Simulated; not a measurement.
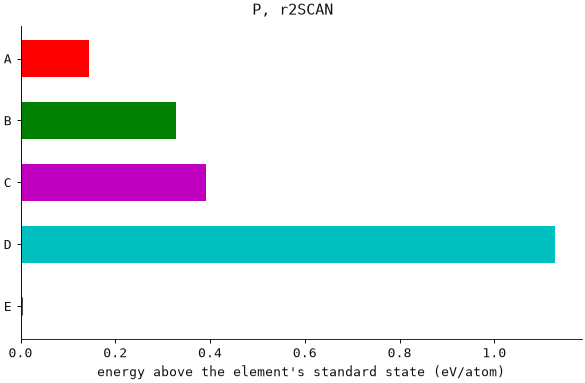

The picture above shows the energy above the element's standard state of each starting structure type for P. The labels are replaced by letters. In alphabetical order the cases are: alpha-gallium type; beta-tungsten (A15); lonsdaleite type; samarium (9R); trigonal selenium type.

Computed with an electronic-structure code: a formula put on the sites of a structure type, uncorrected energy per atom over the elements' standard states (H N O F Cl as gases), plane-wave PAW DFT, cell and atoms relaxed at 0 K and 0 GPa, spin start parallel or as listed, metals to 4 meV/atom. Level: r2SCAN, no spin polarisation.

wave cutoff 500 eV.

The names give the starting types; a cell can relax into another structure.

Which letter stands for which starting structure type?

A: trigonal selenium type (0.145 eV/atom); B: lonsdaleite type (0.329 eV/atom); C: samarium (9R) (0.392 eV/atom); D: beta-tungsten (A15) (1.128 eV/atom); E: alpha-gallium type (0.000 eV/atom).

Note: a crossing between the sampled k points may be missed; weakly bound, no dispersion correction.

Run times: 5 timed runs behind this (r2SCAN cell relaxation) took 12 s to 3.3 min of wall time each (median 70 s), on one thread (processor not recorded). The program was a development build.
